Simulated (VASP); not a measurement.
**DyS: band-structure run (part 1 of 2)**

System: DyS (Fm-3m, 2 atoms in the cell).
Method: Kohn-Sham DFT of a periodic cell, PBE, VASP PAW PBE potentials, hard, spin-polarised (VASP 6.6.1).

The structure was built on a prototype by a generator; it need not be a known phase. The run did not end well. It belongs to a series of runs on one base structure; here: pseudo_set = hard.

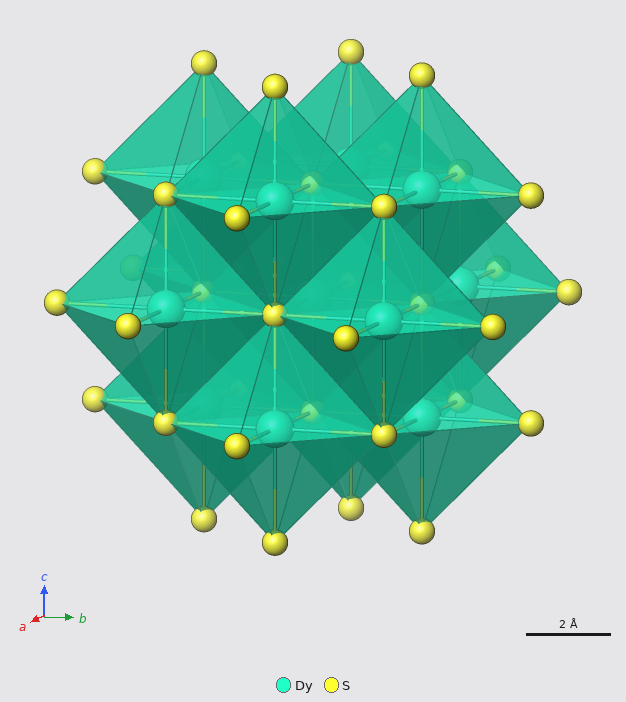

The structure as given in the input (polyhedral view of the cell 4 times as large as that of the calculation, set on its symmetry axes, seen slightly off an axis; polyhedra are completed across the faces of the cell).

### INCAR
```
PREC = Accurate ; ENCUT = 900
EDIFF = 1E-6 ; ISMEAR = -1
SIGMA = 0.05 ; LREAL = F
LASPH = T ; NELM = 120
ALGO = Fast ; ISIF = 2
LWAVE = F ; LCHARG = T
ISPIN = 2 ; MAGMOM = 5 0
LORBIT = 11 ; LMAXMIX = 6
GGA = PE ; NBANDS = 24
```

### KPOINTS
```
Automatic mesh
0
Gamma
  6 6 6
```

### POSCAR
```
DyS
1.0
    0.0000000000      2.7802919200      2.7802919200
    2.7802919200      0.0000000000      2.7802919200
    2.7802919200      2.7802919200      0.0000000000
Dy S
1 1
Direct
    0.5000000000      0.5000000000      0.5000000000
    0.0000000000      0.0000000000      0.0000000000
```

Launched with:
```bash
cat potpaw_PBE.64/Dy/POTCAR potpaw_PBE.64/S_h/POTCAR > POTCAR
mpirun -np 1 vasp_std > vasp.out
```

### OSZICAR
```
N       E                     dE             d eps       ncg     rms          rms(c)
DAV:   1     0.184445564653E+03    0.18445E+03   -0.12062E+04  2240   0.790E+03
DAV:   2     0.142846769424E+02   -0.17016E+03   -0.15276E+03  2112   0.657E+02
DAV:   3    -0.121740444998E+02   -0.26459E+02   -0.25832E+02  2360   0.138E+02
DAV:   4    -0.151712464734E+02   -0.29972E+01   -0.29604E+01  2912   0.324E+01
DAV:   5    -0.153181541144E+02   -0.14691E+00   -0.14665E+00  2360   0.913E+00    0.182E+01
RMM:   6    -0.172971588834E+02   -0.19790E+01   -0.82061E+00  2160   0.541E+01    0.316E+01
RMM:   7    -0.159000352445E+02    0.13971E+01   -0.36281E+00  2094   0.320E+01    0.102E+01
RMM:   8    -0.161943935572E+02   -0.29436E+00   -0.49096E-01  2244   0.133E+01    0.509E+00
RMM:   9    -0.162819876902E+02   -0.87594E-01   -0.14222E-01  2552   0.568E+00    0.272E+00
RMM:  10    -0.163649223477E+02   -0.82935E-01   -0.91098E-02  2465   0.531E+00    0.400E+00
[... 100 further cycles ...]
RMM: 111    -0.162002408111E+02   -0.31928E-03   -0.15081E-02  2333   0.251E-01    0.952E-01
RMM: 112    -0.161991742114E+02    0.10666E-02   -0.30840E-04  2157   0.218E-01    0.148E+00
RMM: 113    -0.161989160996E+02    0.25811E-03   -0.10519E-02  2114   0.225E-01    0.157E+00
RMM: 114    -0.161986222644E+02    0.29384E-03   -0.98817E-03  2031   0.219E-01    0.170E+00
RMM: 115    -0.161980038009E+02    0.61846E-03   -0.67509E-03  1969   0.224E-01    0.202E+00
RMM: 116    -0.162022560831E+02   -0.42523E-02   -0.56686E-02  2058   0.233E-01    0.493E-01
RMM: 117    -0.162012439871E+02    0.10121E-02    0.16899E-03  2018   0.206E-01    0.587E-01
RMM: 118    -0.161998783072E+02    0.13657E-02    0.24234E-03  1882   0.208E-01    0.115E+00
RMM: 119    -0.161996413225E+02    0.23698E-03   -0.10062E-02  1921   0.222E-01    0.121E+00
RMM: 120    -0.161984119988E+02    0.12293E-02    0.26696E-04  1860   0.206E-01
   1 F= -.16198412E+02 E0= -.16177005E+02  d E =-.428145E-01  mag=     4.0440
```

### Parts of OUTCAR
```
PREC = Accurate
   ENCUT = 900
   EDIFF = 1E-6
   ISMEAR = -1
   LREAL = F
   LASPH = T
   NELM = 120
   ISIF = 2
   ISPIN = 2
   LORBIT = 11
   GGA = PE

 ion  position               nearest neighbor table
   1  0.500  0.500  0.500-   2 2.78   2 2.78   2 2.78   2 2.78   2 2.78   2 2.78
   2  0.000  0.000  0.000-   1 2.78   1 2.78   1 2.78   1 2.78   1 2.78   1 2.78

  LATTYP: Found a face centered cubic cell.
 ALAT       =     5.5605838400

  Lattice vectors:

 A1 = (   0.0000000000,   2.7802919200,   2.7802919200)
 A2 = (   2.7802919200,   0.0000000000,   2.7802919200)
 A3 = (   2.7802919200,   2.7802919200,   0.0000000000)

Analysis of symmetry for initial positions (statically):
=====================================================================
 Subroutine PRICEL returns:
 Original cell was already a primitive cell.

 Routine SETGRP: Setting up the symmetry group for a
 face centered cubic supercell.

 Subroutine GETGRP returns: Found 48 space group operations
 (whereof 48 operations were pure point group operations)
 out of a pool of 48 trial point group operations.

The static configuration has the point symmetry O_h .

Analysis of symmetry for dynamics (positions and initial velocities):
=====================================================================
 Subroutine PRICEL returns:
 Original cell was already a primitive cell.

 Routine SETGRP: Setting up the symmetry group for a
 face centered cubic supercell.

 Subroutine GETGRP returns: Found 48 space group operations
 (whereof 48 operations were pure point group operations)
 out of a pool of 48 trial point group operations.

The dynamic configuration has the point symmetry O_h .

Analysis of structural, dynamic, and magnetic symmetry:
=====================================================================
 Subroutine PRICEL returns:
 Original cell was already a primitive cell.

 Routine SETGRP: Setting up the symmetry group for a
 face centered cubic supercell.

 Subroutine GETGRP returns: Found 48 space group operations
 (whereof 48 operations were pure point group operations)
 out of a pool of 48 trial point group operations.

The overall configuration has the point symmetry O_h .

 Subroutine INISYM returns: Found 48 space group operations
 (whereof 48 operations are pure point group operations),
 and found     1 'primitive' translations

----------------------------------------------------------------------------------------

                                     Primitive cell

  volume of cell :      42.9834

  direct lattice vectors                    reciprocal lattice vectors
     0.000000000  2.780291920  2.780291920    -0.179837231  0.179837231  0.179837231
     2.780291920  0.000000000  2.780291920     0.179837231 -0.179837231  0.179837231
     2.780291920  2.780291920  0.000000000     0.179837231  0.179837231 -0.179837231

  length of vectors
     3.931926541  3.931926541  3.931926541     0.311487221  0.311487221  0.311487221

  position of ions in fractional coordinates (direct lattice)
     0.500000000  0.500000000  0.500000000
     0.000000000  0.000000000  0.000000000

  ion indices of the primitive-cell ions
   primitive index   ion index
                 1           1
                 2           2

----------------------------------------------------------------------------------------

 KPOINTS: Automatic mesh

Automatic generation of k-mesh.
 Grid dimensions read from file:
 generate k-points for:    6    6    6

 Generating k-lattice:

  Cartesian coordinates                     Fractional coordinates (reciprocal lattice)
    -0.029972872  0.029972872  0.029972872     0.166666667  0.000000000  0.000000000
     0.029972872 -0.029972872  0.029972872     0.000000000  0.166666667  0.000000000
     0.029972872  0.029972872 -0.029972872     0.000000000  0.000000000  0.166666667

  Length of vectors
     0.051914537  0.051914537  0.051914537

  Shift w.r.t. Gamma in fractional coordinates (k-lattice)
     0.000000000  0.000000000  0.000000000

 Subroutine IBZKPT returns following result:
 ===========================================

 Found     16 irreducible k-points:

 Following reciprocal coordinates:
            Coordinates               Weight
  0.000000  0.000000  0.000000      1.000000
  0.166667  0.000000  0.000000      8.000000
  0.333333  0.000000  0.000000      8.000000
  0.500000  0.000000  0.000000      4.000000
  0.166667  0.166667  0.000000      6.000000
  0.333333  0.166667  0.000000     24.000000
  0.500000  0.166667  0.000000     24.000000
 -0.333333  0.166667  0.000000     24.000000
 -0.166667  0.166667  0.000000     12.000000
  0.333333  0.333333  0.000000      6.000000
  0.500000  0.333333  0.000000     24.000000
 -0.333333  0.333333  0.000000     12.000000
  0.500000  0.500000  0.000000      3.000000
  0.500000  0.333333  0.166667     24.000000
 -0.333333  0.333333  0.166667     24.000000
 -0.333333  0.500000  0.166667     12.000000
   k-points           NKPTS =     16   k-points in BZ     NKDIM =     16   number of bands    NBANDS=     24
   number of dos      NEDOS =    301   number of ions     NIONS =      2
   total plane-waves  NPLWV =  64000
   dimension x,y,z NGX =    40 NGY =   40 NGZ =   40
   dimension x,y,z NGXF=    80 NGYF=   80 NGZF=   80
   ions per type =               1   1
   NGX,Y,Z   is equivalent  to a cutoff of  16.91, 16.91, 16.91 a.u.
   NGXF,Y,Z  is equivalent  to a cutoff of  33.82, 33.82, 33.82 a.u.
 SYSTEM =  unknown system
   PREC   = accura    normal or accurate (medium, high low for compatibility)
   ISTART =      0    job   : 0-new  1-cont  2-samecut
   ICHARG =      2    charge: 1-file 2-atom 10-const
   ISPIN  =      2    spin polarized calculation?
   LNONCOLLINEAR =      F non collinear calculations
   LSORBIT =      F    spin-orbit coupling
   LASPH  =      T    aspherical Exc in radial PAW
   ENCUT  =  900.0 eV  66.15 Ry    8.13 a.u.   9.62  9.62  9.62*2*pi/ulx,y,z
   NELM   =    120;   NELMIN=  2; NELMDL= -5     # of ELM steps
   EDIFF  = 0.1E-05   stopping-criterion for ELM
   LREAL  =      F    real-space projection
   EDIFFG = 0.1E-04   stopping-criterion for IOM
   NSW    =      0    number of steps for IOM
   IBRION =     -1    ionic relax: 0-MD 1-quasi-New 2-CG
   NFREE  =      0    steps in history (QN), initial steepest desc. (CG)
   ISIF   =      2    stress and relaxation
   ISYM   =      2    0-nonsym 1-usesym 2-fastsym
   POTIM  = 0.5000    time-step for ionic-motion
   TEBEG  =    0.0;   TEEND  =   0.0 temperature during run
   PSTRESS=    0.0 pullay stress
   NELECT =      26.0000    total number of electrons
   NUPDOWN=      -1.0000    fix difference up-down
   EMIN   =  10.00;   EMAX   =-10.00  energy-range for DOS
   EFERMI =   0.00;   METHOD = LEGACY
   ISMEAR =    -1;   SIGMA  =   0.05  broadening in eV -4-tet -1-fermi 0-gaus
   EFERMI_NEDOS =   21; number of points for ismear=-14 and -15
   IALGO  =     68    algorithm
   IMIX   =      4    mixing-type and parameters
     AMIX     =   0.40;   BMIX     =  1.00
     AMIX_MAG =   1.60;   BMIX_MAG =  1.00
  volume/ion in A,a.u.               =      21.49       145.03
  Fermi-wavevector in a.u.,A,eV,Ry     =   1.384519  2.616361 26.080906  1.916893
  Thomas-Fermi vector in A             =   2.509015
   LORBIT       =     11    0 simple, 1 ext, 2 COOP (PROOUT), +10 PAW based schemes
   GGA     = PE    functional components
   LHFCALC =     F    Hartree Fock is set to
   AEXX    =    0.0000 exact exchange contribution
   IVDW    =     0    specifies the selected vdW correction
   LEPSILON=     F    determine dielectric tensor
   LRPA    =     F    only Hartree local field effects (RPA)
 spin polarized calculation
 RMM-DIIS sequential band-by-band and
  energy-cutoff  :      900.00
  volume of cell :       42.98
 maximum number of plane-waves:      2685
 NGX is ok and might be reduce to    40
   NGX = 19   NGY = 19   NGZ = 19

 number of electron      26.0000000 magnetization       4.0447633

 Free energy of the ion-electron system (eV)
  ---------------------------------------------------
  ext. energy  EPLUGINS =         0.00000000
  ---------------------------------------------------
  free energy    TOTEN  =       -16.19841200 eV

  energy without entropy =      -16.15559747  energy(sigma->0) =      -16.17700473

 E-fermi :   6.3615     XC(G=0): -10.7456     alpha+bet :-11.8536

 val. band max:        6.3221977314   @ k =   0.5000   0.5000   0.0000
 cond. band min:       6.3651218017   @ k =   0.5000   0.3333   0.0000
 fundamental gap:      0.0429240703
 Fermi energy:         6.3614793086

 spin component 1

 k-point     1 :       0.0000    0.0000    0.0000
  band No.  band energies     occupation
      1     -40.7640      1.00000
      2     -16.6443      1.00000
      3     -16.6443      1.00000
      4     -16.6443      1.00000
      5      -8.6221      1.00000
      6       2.2026      1.00000
      7       2.2026      1.00000
      8       2.2026      1.00000
      9       3.1697      1.00000
     10       3.9690      1.00000
     11       3.9690      1.00000
     12       3.9690      1.00000
     13       6.7738      0.00026
     14       6.7822      0.00022
     15       6.8470      0.00006
     16       7.5460      0.00000
     17       7.5934      0.00000
     18       7.5934      0.00000
     19      13.9179      0.00000
     20      19.7133      0.00000
     21      19.7133      0.00000
     22      22.9399      0.00000
     23      22.9419      0.00000
     24      22.9441      0.00000
```

Run time: the PBE band structure behind this (2 atoms in its input) lasted 9.7 min of wall time on one MPI rank of Intel Xeon Platinum 8488C (Sapphire Rapids). The host was shared with other jobs, which can slow a run.
